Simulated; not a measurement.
**CdF₂: density, localisation and related maps**

Input file:

```
crystal:
  lattice:
    - [3.6395936047, 0.0, 0.0]
    - [-1.8197968024, 3.1519805211, 0.0]
    - [0.0, 0.0, 6.7648876738]
  atoms:
    - { symbol: Cd, position: [0.3333333333, 0.6666666667, 0.6165738387] }
    - { symbol: Cd, position: [0.6666666667, 0.3333333333, 0.1165738387] }
    - { symbol: F, position: [0.6666666667, 0.3333333333, 0.756766434] }
    - { symbol: F, position: [0.3333333333, 0.6666666667, 0.256766434] }
    - { symbol: F, position: [0.0, 0.0, 0.0016617272] }
    - { symbol: F, position: [0.0, 0.0, 0.5016617272] }
kpoints:
  mp_grid: { grid: [12, 12, 4] }
  band_path:
    path:
      - [0.0, 0.0, 0.0]
      - [0.5, 0.0, 0.0]
      - [0.3333333333, 0.3333333333, 0.0]
      - [0.0, 0.0, 0.5]
      - [0.5, 0.0, 0.5]
      - [0.3333333333, 0.3333333333, 0.5]
    npoints: 1
hamiltonian:
  xc: r2scan
  dispersion: rvv10
scf:
  occupations: { method: fermi_dirac, width: 0.03 }
  n_extra_bands: 5
output:
  forces: true
  stress: true
  eigenvalues: true
  write_density: true
  write_potential: true
  elf: true
  volumetric_format: npy
```

Run with:

```sh
dft run input.yaml --threads 2 --pin off --max-ram 2211MiB --backend cpu --events-out ev --progress --plain --runs-dir out
```

Below, planes, directions and counts refer to the conventional cell (a = 3.64 Å, b = 3.64 Å, c = 6.76 Å, α = 90.00°, β = 90.00°, γ = 120.00°).

Space group P6₃mc; a cell that goes back to a database of computed crystals (as listed there, or changed since), not necessarily the ambient phase; started from the SnS2-186 prototype, which need not be the ambient phase.

Theory: DFT, r2SCAN+rVV10, plane waves, PAW.

In a PAW calculation such maps are meaningful between the atoms, not at the nuclei.

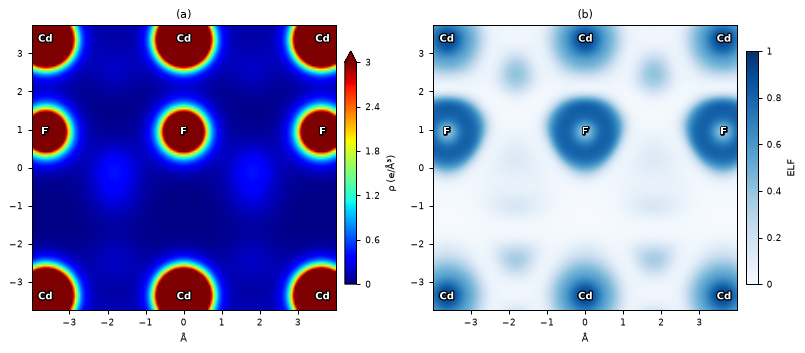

Figure 1. (a) valence electron density; (b) ELF on the (010) plane of the conventional cell.

Question: What do the fields say about this system?

Answer:
- Atoms in the plane: Cd and F.
- Cd–F (2.43 Å): the density is about 0.24 e/Å³ at the midpoint; the ELF is about 0.05 at the midpoint; no shared electron pair shows on this line.
- Between the atoms the lowest density in this plane is 0.01 e/Å³.
- The features right at Cd lie inside the PAW spheres, where the map follows smoothed inner orbitals and isn't to be read closely.

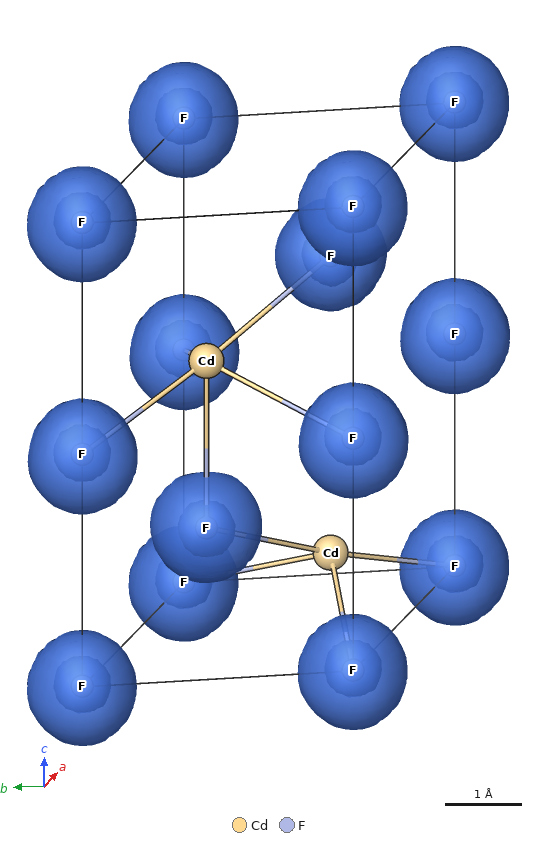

Figure 2. Isosurface of the electron localisation function at 0.75 (blue), seen at an oblique angle. Core shells and regions of very low density are left out. Sticks mark near contacts.

Question: Describe the localisation domains.

Answer: The surface consists of four regions wrapped around F (the valence shell of each), counted in one cell of 6 atoms. Regions shared between cells count once. Along the contacts the grid gives the following. Cd–F (2.24 Å): the ELF peaks at about 0.80 in the valence shell of F, 0.6 Å from its nucleus, and drops to about 0.05 between the two atoms; no localised pair shows between them. Cd–F (2.31 Å): the ELF is about 0.05 at the midpoint: no shared electron pair shows on this line.

Question: Does the calculation make it a metal, or give it a gap?

Answer: It is gapped, with a Kohn–Sham gap of 3.5 eV on the k-point mesh (the band edges may lie off the mesh, which would make the gap smaller).

The r2SCAN+rVV10 single point behind this (6 atoms in its input) took 58 s on 2 threads of Intel Xeon at 2.5 GHz (Skylake/Cascade Lake), with a peak memory of 0.65 GiB. The host was shared with other jobs. The program was a development build.
